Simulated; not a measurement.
Run report: AlGaAs2, band-structure calculation

AlGaAs2 (R3m, 4 atoms in the cell), computed with DFT, r2SCAN, plane waves, PAW, no spin polarisation.

The structure was built on a prototype by a generator; it need not be a known phase. The geometry comes from this level: r2SCAN (a point of a series of strains). It belongs to a series of runs on one base structure; here: epitaxial_xy strain -2.0%.

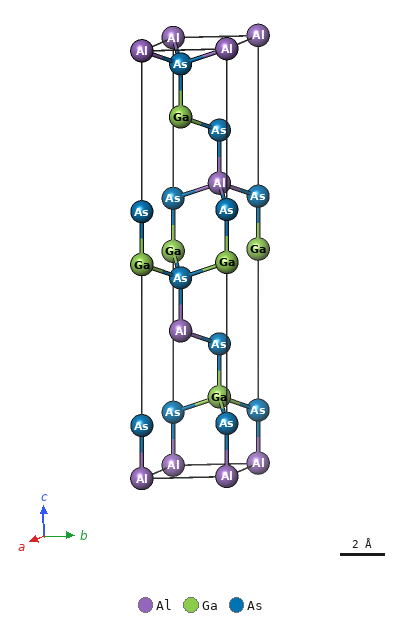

*The structure as given in the input (ball-and-stick view of the cell 3 times as large as that of the calculation, set on its symmetry axes, seen slightly off an axis).*

Key numbers:

```tsv
quantity	value
outcome	converged
space group (tolerance 0.01 Å)	R3m (160)
electrons treated	46
free energy	−14061.9458 eV
Fermi energy	7.432 eV
gap on the k-point mesh	1.44 eV
pressure	2.48 GPa
largest force (length of the vector)	0.002 eV/Å
hardware	4 threads of an Arm (aarch64) CPU, shared host
wall time	14 s (CPU time 54 s)
peak memory	0.62 GiB
```

Input:
```yaml
crystal:
  lattice:
    - [1.9655533272, 1.1348127427, 6.612794036]
    - [-1.9655533272, 1.1348127427, 6.612794036]
    - [0.0, -2.269625485, 6.6127940361]
  atoms:
    - { symbol: Al, position: [0.9995508383, -0.0004491617, -0.0004491617] }
    - { symbol: Ga, position: [0.4991285808, 0.4991285808, 0.4991285808] }
    - { symbol: As, position: [0.3756095113, 0.3756095113, 0.3756095113] }
    - { symbol: As, position: [0.8757110694, 0.8757110694, 0.8757110694] }
kpoints:
  mp_grid: { grid: [8, 8, 8] }
  band_path:
    path:
      - [0.0, 0.0, 0.0]
      - [-0.5, -0.5, -0.5]
      - [-0.5, -0.1875517395, -0.8124482605]
      - [-0.1875517395, 0.1875517395, -0.5]
      - [0.0, 0.0, -0.5]
      - [0.0, 0.3437758697, -0.3437758697]
      - [-0.3437758697, 0.0, -0.6562241303]
      - [-0.5, 0.0, -0.5]
    npoints: 1
hamiltonian:
  xc: r2scan
scf:
  occupations: { method: fixed }
  n_extra_bands: 5
output:
  forces: true
  stress: true
  eigenvalues: true
  write_density: true
  write_potential: true
  elf: true
  volumetric_format: npy
```

Launched with:
```bash
dft run input.yaml --threads 4 --pin off --max-ram 3686MiB --backend cpu --events-out ev --progress --plain --runs-dir out
```

Log:
```
basis.fft_grid_basis auto: the FFT boxes are laid along the combinations [[1, -1, 0], [0, 1, 0], [0, -1, 1]] of the cell's own vectors, 3.931, 6.991 and 3.931 Å long. The dense box has 30×54×30 points. Along the cell's own vectors, as sized, it would have 54×54×54, 3.24 times as many. Of the 6 symmetry operations that the crystal satisfies within crystal.symmetry.tolerance (time reversal apart; of a slab, those that keep its plane) the dense box along the cell's own vectors carries 6, and the one as laid loses 4 of those. basis.fft_grid_basis: typed keeps the cell's own vectors: state it where this run's energies or levels are differenced outside the engine with another run's, or held beside a run that keeps those vectors. Those combinations have planes normal to reciprocal vector 3, as the cell's own vectors have. Each planar average written beside output.write_density, output.write_potential has a row for each plane of the box: 30. The volumetric files lie along those combinations, not along the cell's own vectors: a cube or XSF file states them, and fields.json those of NumPy files.
scf.n_extra_bands = 5 over 23 filled bands (N_el = 46.0): the run solves 28 bands
Engine: dft, aarch64-unknown-linux-gnu
Pseudopotentials: kind: paw
Pseudopotential: Al, paw, valence charge 3, recommended cutoff 500 eV (meta_gga), Al.paw
Pseudopotential: Ga, paw, valence charge 13, recommended cutoff 500 eV (meta_gga), Ga.paw
Pseudopotential: As, paw, valence charge 15, recommended cutoff 500 eV (meta_gga), As.paw
Functional definition: r2SCAN
  parameter k0 = 0.174
  parameter k1 = 0.065
  parameter a1 = 4.9479
  exchange = r2scan_x(k0 = k0, k1 = k1, a1 = a1)
  correlation = r2scan_c
Crystal: 4 atoms, lattice volume = 88.500 Å³
Basis set: ecut = 500 eV, 2245 PW (Γ), FFT grids on a1−a2, a2, −a2+a3, exchange–correlation on 120×216×120 points (64 copies of the dense FFT grid, shifted against one another)
Bands: 28, of which v1, the nominal top of the filled ones, is band 23 counted from 1 (22 counted from 0)
Symmetry: 6 space group operations
Space group: R3m (ITA 160), of the structure as read, at distance tolerance 4.5e-5 Å
k-points: 65 of 512 (time reversal used)
Non-local potential: Al, projectors of the file, l = 0: 2, l = 1: 2, l = 2: 1
Non-local potential: Ga, projectors of the file, l = 0: 2, l = 1: 2, l = 2: 3, l = 3: 1
Non-local potential: As, projectors of the file, l = 0: 2, l = 1: 2, l = 2: 3, l = 3: 1
PAW form: soft (Blöchl's): semilocal exchange-correlation on the pseudo side does not see the compensation charge
PAW frozen core: Al, regenerated for the run's functional (the file was generated under x = pbe(κ = 0.804, μ = 0.2195149727645171), c = pbe(β = 0.06672455060314922))
PAW frozen core: Ga, regenerated for the run's functional (the file was generated under x = pbe(κ = 0.804, μ = 0.2195149727645171), c = pbe(β = 0.06672455060314922))
PAW frozen core: As, regenerated for the run's functional (the file was generated under x = pbe(κ = 0.804, μ = 0.2195149727645171), c = pbe(β = 0.06672455060314922))
PAW one-centre angular grid: Al, 302 points (default); XC on 160 Gauss nodes
PAW one-centre angular grid: Ga, 590 points (default); XC on 160 Gauss nodes
PAW one-centre angular grid: As, 590 points (default); XC on 160 Gauss nodes
Initial density: superposition of atomic densities (neutral atoms: chi_scale 0, normalization atom), corrected by the library's trained network
Initial wavefunctions: pseudopotential atomic-orbital guess
Functional: x = r2scan, c = r2scan; τ floored in thin density (d = 2e-4 eV/Å³)
SCF iter   1: F=—  HF=-14061.914273 eV  |F-HF|=—  |Δ(HF+E_count)|=         —  Δρ=6.18e-3  dr2=2.52e-2  dr2_τ=1.47e-2  ethr=1.77e-3  ⟨swp⟩=5.0  Hψ=6654  notcnv=0  defer=191
preconditioner: auto → Resta (q_TF=auto, 2.446 Å⁻¹)  ε∞=3.2  [insulator: Δε(μ)=1.429 eV  Ē_g=13.453 eV  n_scr=28 (ndim 8)  ℏωp=20.1 eV  f_vac=0.032  ε∞_Penn≈3.2]
SCF iter   2: F=—  HF=-14061.946608 eV  |F-HF|=—  |Δ(HF+E_count)|=   3.23e-2  Δρ=2.05e-3  dr2=4.47e-3  dr2_τ=6.05e-5  ethr=5.47e-5  ⟨swp⟩=3.0  Hψ=4080  notcnv=0  defer=195
SCF iter   3: F=—  HF=-14061.945937 eV  |F-HF|=—  |Δ(HF+E_count)|=   6.71e-4  Δρ=1.55e-3  dr2=1.73e-3  dr2_τ=1.31e-5  ethr=9.71e-6  ⟨swp⟩=2.0  Hψ=2730  notcnv=0  defer=195
SCF iter   4: F=—  HF=-14061.945850 eV  |F-HF|=—  |Δ(HF+E_count)|=   8.66e-5  Δρ=2.53e-4  dr2=4.77e-5  dr2_τ=1.86e-6  ethr=3.76e-6  ⟨swp⟩=3.0  Hψ=3372  notcnv=0  defer=195
SCF iter   5: F=—  HF=-14061.945836 eV  |F-HF|=—  |Δ(HF+E_count)|=   1.45e-5  Δρ=1.26e-4  dr2=1.16e-5  dr2_τ=2.48e-7  ethr=1.04e-7  ⟨swp⟩=2.0  Hψ=3260  notcnv=0  defer=166
SCF iter   6: F=—  HF=-14061.945841 eV  |F-HF|=—  |Δ(HF+E_count)|=   4.68e-6  Δρ=3.72e-5  dr2=2.00e-6  dr2_τ=2.21e-8  ethr=2.53e-8  ⟨swp⟩=2.7  Hψ=2495  notcnv=0  defer=164
SCF iter   7: F=—  HF=-14061.945841 eV  |F-HF|=—  |Δ(HF+E_count)|=   5.65e-7  Δρ=1.07e-5  dr2=1.63e-7  dr2_τ=7.82e-10  ethr=4.35e-9  ⟨swp⟩=2.0  Hψ=2149  notcnv=0  defer=172
SCF iter   8: F=-14061.945841 eV  HF=-14061.945841 eV  |F-HF|=3.13e-9  |Δ(HF+E_count)|=   5.13e-8  Δρ=2.57e-6  dr2=7.86e-9  dr2_τ=1.43e-10  ethr=2.17e-10  ⟨swp⟩=13.6  Hψ=14025  notcnv=0
SCF 1 converged in 8 iterations: F = -14061.945841 eV  dr2 = 7.86e-9
  greatest PAW one-centre occupation: 0.999 electrons in one spin orbital (limit 2), on the As atom at site 3 (counted from 0), in its partial waves of l = 2
NSCF: frozen V_eff on 8 k-points
SCF converged after 8 iterations
Free energy (F): -14061.945841 eV
Harris-Foulkes:  -14061.945841 eV  (|F-HF|=3.13e-9)
Internal energy: -14061.945841 eV  (E = F + TS)
E sigma→0 (E₀):  -14061.945841 eV
Fermi energy:    7.431562 eV
--- Per-component energies (eV) ---
  E_band       = -603.528394
  E_kinetic    = 347.092954
  E_local      = -6354.944830  (includes V_loc(G=0)·N_el)
  E_nonlocal   = -902.893685
  E_hartree    = 3272.248576
  E_xc         = -248.653642
  E_vxc        = -260.699904  (∫ρ·V_xc dr)
  E_paw        = -6173.286217  (= ΣΔE_a)
  E_vpaw       = 10.346408  (= ΣTr[D̂ρ^β])
  E_aug_tail   = -0.000051  (compensation charges beyond the density's cutoff)
  E_vtau       = 13.073874  (kinetic-family band-sum trace: ∫τ·v_τ [+ j·A + Jᵃ·Aᵃ] dr)
  E_ewald      = -3997.880952
  E_core_change = -3.627993  (= ΣΔE_core)
  E_smearing   = -0.000000  (= −TS)
  E_closure    = 0.000000  (closes the sum)
  Σ components = -14061.945841   (vs F -14061.945841, Δ=0.00e0)
--- Forces (eV/Å), atoms counted from 1 ---
  atom   1  Al     0.00000000     0.00000000     0.00243142
  atom   2  Ga     0.00000000    -0.00000000    -0.00181584
  atom   3  As     0.00000000    -0.00000000    -0.00062157
  atom   4  As     0.00000000     0.00000000     0.00001342
  max |Σ_I F_I| component: 7.43e-6 eV/Å
--- Stress (GPa, compression-positive) ---
        3.734214       0.000000       0.000000
        0.000000       3.734214      -0.000000
        0.000000      -0.000000      -0.030684
  P = ⅓ Tr σ = 2.4792 GPa (24.792 kbar)
--- Band table (eV; the first three rows and the last of 65) ---
  k-point 0: bands = ["-28.1528", "-28.1528", "-28.1372", "-28.1311", "-28.1311", "-27.9789", "-27.9643", "-27.9643", "-27.9402", "-27.9402", "-7.7564", "-7.7010", "-7.7010", "-7.6201", "-7.6201", "-5.6021", "-3.9504", "0.8861", "6.4196", "6.4196", "7.1303", "7.4316", "7.4316", "8.9764", "10.1235", "11.5626", "11.8509", "11.8509"]
  k-point 1: bands = ["-28.1528", "-28.1525", "-28.1370", "-28.1312", "-28.1311", "-27.9787", "-27.9644", "-27.9643", "-27.9402", "-27.9399", "-7.7590", "-7.7055", "-7.6963", "-7.6227", "-7.6195", "-5.4289", "-3.8368", "1.0197", "5.3127", "6.0130", "6.2087", "6.9084", "7.0502", "9.9891", "10.8775", "11.4323", "12.3271", "12.4062"]
  k-point 2: bands = ["-28.1529", "-28.1519", "-28.1366", "-28.1314", "-28.1310", "-27.9783", "-27.9647", "-27.9643", "-27.9402", "-27.9392", "-7.7736", "-7.7065", "-7.6858", "-7.6284", "-7.6171", "-4.9376", "-3.5503", "1.2924", "3.7858", "4.1275", "5.7975", "6.2279", "6.3449", "10.3838", "10.8668", "11.2897", "13.3517", "13.4389"]
  k-point 64: bands = ["-28.1528", "-28.1528", "-28.1372", "-28.1311", "-28.1311", "-27.9789", "-27.9643", "-27.9643", "-27.9402", "-27.9402", "-7.7588", "-7.7010", "-7.7010", "-7.6200", "-7.6200", "-5.1093", "-4.7619", "3.0154", "3.6398", "6.6905", "6.6905", "7.0058", "7.0058", "9.7615", "10.5645", "12.5285", "12.5285", "12.6849"]
```

File bands.tsv:
```
# k_distance	band_0	band_1	band_2	band_3	band_4	band_5	band_6	band_7	band_8	band_9	band_10	band_11	band_12	band_13	band_14	band_15	band_16	band_17	band_18	band_19	band_20	band_21	band_22	band_23	band_24	band_25	band_26	band_27
# fermi_ev = 7.431562
# lock_threshold_ev = 1e-6
# [0, 0, 0] at k_distance = 0.000000
# [-0.5, -0.5, -0.5] at k_distance = 0.475078
# [-0.5, -0.1875517395, -0.8124482605] at k_distance = 1.473866
# [-0.1875517395, 0.1875517395, -0.5] at k_distance = 1.811034
# [0, 0, -0.5] at k_distance = 2.410571
# [0, 0.3437758697, -0.3437758697] at k_distance = 2.983131
# [-0.3437758697, 0, -0.6562241303] at k_distance = 3.305084
# [-0.5, 0, -0.5] at k_distance = 3.804478
# levels_relative_to = fermi_ev
# free_energy_ev = -14061.945841
# largest_residual_norms_ev = 2.283e-4 2.631e-4 2.240e-4 2.037e-4 2.830e-4 2.282e-4 2.085e-4 2.313e-4 2.254e-4 2.524e-4 5.711e-4 7.338e-4 8.096e-4 6.760e-4 7.148e-4 3.249e-4 3.233e-4 8.150e-4 7.207e-4 9.721e-4 1.151e-3 1.131e-3 1.358e-3 1.157e-3 1.110e-3 1.347e-3 1.547e-3 2.032e-3
0.000000	-35.584372	-35.584372	-35.568716	-35.562650	-35.562650	-35.410467	-35.395875	-35.395875	-35.371737	-35.371737	-15.187926	-15.132563	-15.132563	-15.051619	-15.051619	-13.033634	-11.381934	-6.545426	-1.011978	-1.011978	-0.301298	0.000000	0.000000	1.544832	2.691936	4.131078	4.419300	4.419300
0.475078	-35.584373	-35.584373	-35.568715	-35.562649	-35.562649	-35.410466	-35.395879	-35.395879	-35.371738	-35.371738	-15.190370	-15.132591	-15.132591	-15.051588	-15.051588	-12.540834	-12.193453	-4.416183	-3.791749	-0.741064	-0.741064	-0.425773	-0.425773	2.329983	3.132938	5.096971	5.096971	5.253326
1.473866	-35.583641	-35.583164	-35.567500	-35.562950	-35.562807	-35.409176	-35.396425	-35.396127	-35.370818	-35.370416	-15.229499	-15.129868	-15.109279	-15.057819	-15.052735	-10.831849	-10.641525	-6.603315	-5.627224	-3.827425	-3.747869	-2.236163	-2.199170	2.502370	3.042051	5.811668	6.010091	6.848405
1.811034	-35.583641	-35.583164	-35.567500	-35.562950	-35.562807	-35.409176	-35.396425	-35.396127	-35.370818	-35.370416	-15.229499	-15.129868	-15.109279	-15.057819	-15.052735	-10.831849	-10.641525	-6.603315	-5.627224	-3.827425	-3.747869	-2.236163	-2.199170	2.502370	3.042051	5.811668	6.010091	6.848405
2.410571	-35.584544	-35.582505	-35.567597	-35.563214	-35.562471	-35.409340	-35.396606	-35.395863	-35.371743	-35.369703	-15.233206	-15.129608	-15.105625	-15.067158	-15.041901	-11.055695	-10.897141	-6.420464	-5.566109	-3.368274	-3.160507	-2.013677	-1.897715	2.655862	2.830949	4.990575	5.126092	6.333438
2.983131	-35.583595	-35.583200	-35.567495	-35.562926	-35.562831	-35.409170	-35.396419	-35.396136	-35.370755	-35.370467	-15.229545	-15.129840	-15.109310	-15.057134	-15.053437	-10.831984	-10.619076	-6.597394	-5.601110	-4.039313	-3.619052	-2.386661	-2.134943	2.386927	3.928806	4.462256	6.475332	7.425456
3.305084	-35.583595	-35.583200	-35.567495	-35.562926	-35.562831	-35.409170	-35.396419	-35.396136	-35.370755	-35.370467	-15.229545	-15.129840	-15.109310	-15.057134	-15.053437	-10.831984	-10.619076	-6.597394	-5.601110	-4.039313	-3.619052	-2.386661	-2.134943	2.386927	3.928806	4.462256	6.475332	7.425456
3.804478	-35.584546	-35.582508	-35.567602	-35.563220	-35.562475	-35.409335	-35.396600	-35.395860	-35.371742	-35.369703	-15.233179	-15.130178	-15.105560	-15.066919	-15.041865	-11.253738	-10.578604	-6.844766	-6.055291	-2.796952	-2.556068	-1.266138	-1.124458	1.440136	1.772933	2.533505	4.867913	4.966497
```

File v_z.tsv:
```
# z_ang	v_es[eV]	v_tot[eV]
# format = dft-planar-average/11
# xc	r2scan
# density_cutoff_ev	2000
# datasets	Al=:simpson_from_first_knot:soft:shift=0	Ga=:simpson_from_first_knot:soft:shift=0	As=:simpson_from_first_knot:soft:shift=0
# lattice	1.965553327	1.134812743	6.612794036
# lattice	-1.965553327	1.134812743	6.612794036
# lattice	0.000000000	-2.269625485	6.612794036
# sites	4
# site	13	1.965553327	1.134812743	6.603883395
# site	31	0.000000000	0.000000000	9.901903507
# site	33	0.000000000	0.000000000	7.451485009
# site	33	0.000000000	0.000000000	17.372690811
0.000000	5.711492e0	-3.792800e0
0.233048	5.617923e0	-3.897706e0
0.466096	5.613589e0	-3.900417e0
0.699144	5.655004e0	-3.829879e0
0.932192	5.711251e0	-3.755840e0
1.165240	5.791417e0	-3.701037e0
1.398288	5.908148e0	-3.616791e0
1.631336	6.040833e0	-3.533871e0
1.864384	6.147436e0	-3.492826e0
2.097432	6.189448e0	-3.491448e0
2.330480	6.157854e0	-3.554167e0
2.563528	6.054261e0	-3.719096e0
2.796576	5.878554e0	-3.979798e0
3.029624	5.646954e0	-4.277838e0
3.262672	5.404529e0	-4.568485e0
3.495720	5.213120e0	-4.785950e0
3.728768	5.136877e0	-4.851002e0
3.961816	5.194433e0	-4.779458e0
4.194864	5.331639e0	-4.605904e0
4.427913	5.491498e0	-4.379420e0
4.660961	5.653328e0	-4.166148e0
4.894009	5.819935e0	-3.936497e0
5.127057	5.996971e0	-3.672210e0
5.360105	6.154347e0	-3.414022e0
5.593153	6.239284e0	-3.205765e0
5.826201	6.258582e0	-3.091172e0
6.059249	6.240586e0	-3.092823e0
6.292297	6.174221e0	-3.200419e0
6.525345	6.045933e0	-3.381942e0
6.758393	5.874797e0	-3.599803e0
```

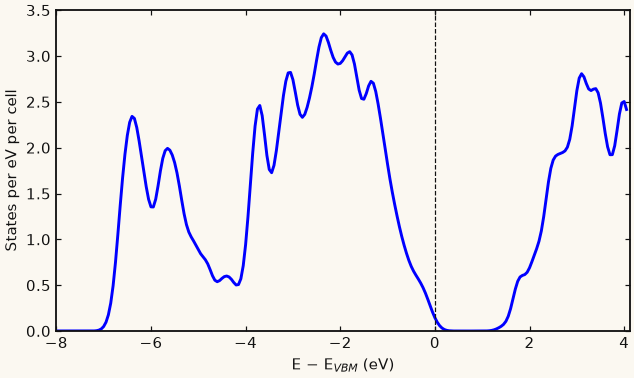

*Density of states (the curve is built from the levels of the k mesh with Gaussians 0.3 eV wide, which also blur the band edges), with energies from the valence-band top.*

There is a gap of 1.44 eV on the k-point mesh. Small ripples come from the finite k-point mesh.

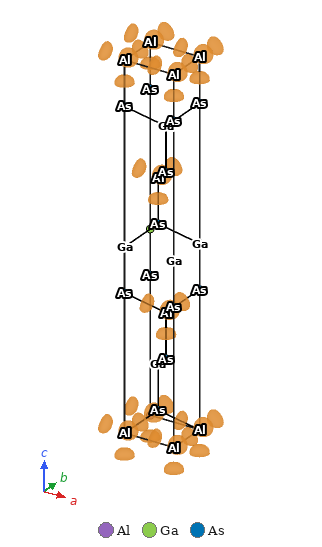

*Isosurface of the ELF at 0.85 (orange), seen slightly off an axis. Only the valence region is drawn (cores and ρ < 0.01 e/Å³ removed). Sticks mark near contacts. The outline is the cell set on symmetry axes.*

The ELF exceeds this value in twelve regions between bonded Al–As atoms (shared pairs), counted in one cell of 12 atoms. Ga–As (2.43 Å): the ELF peaks at about 0.80 between the atoms (a shared electron pair). The fields are those of the smooth PAW valence density.

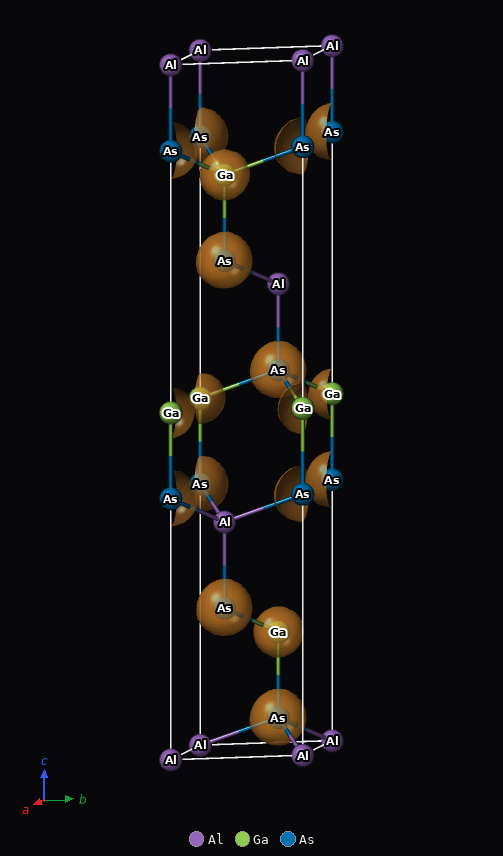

*Isosurface of the valence pseudo-density at 1 e/Å³ (orange), seen slightly off an axis. Sticks mark near contacts. The outline is the cell set on symmetry axes.*

At this value the density breaks into separate islands; it holds about 65 % of the electrons treated as valence (semicore included). It is pinched off along the Al–As (2.42 Å) and Ga–As (2.43 Å) contacts. On the grid the lowest density along these lines, outside the cores, is 0.38 e/Å³ (Al–As, 2.42 Å) and 0.5 e/Å³ (Ga–As, 2.43 Å).

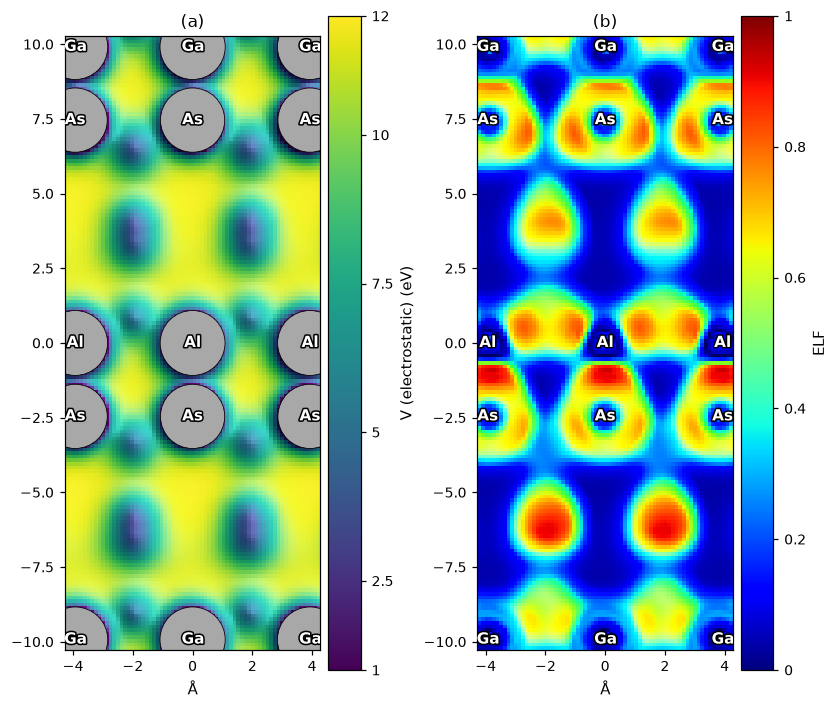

*(a) electrostatic potential energy of an electron; (b) electron localisation function on the (010) plane of the conventional cell. Grey discs, where drawn, cover atomic cores.*

The section cuts through Al, Ga and As sites. Ga–As (2.45 Å): the ELF peaks at about 0.80 between the atoms, which marks localised, shared-pair bonding. Outside the cores the potential energy rises away from the atoms and is highest about 2.4 Å from the nearest atoms; outside the discs it spans about 11 eV, and its zero is arbitrary.
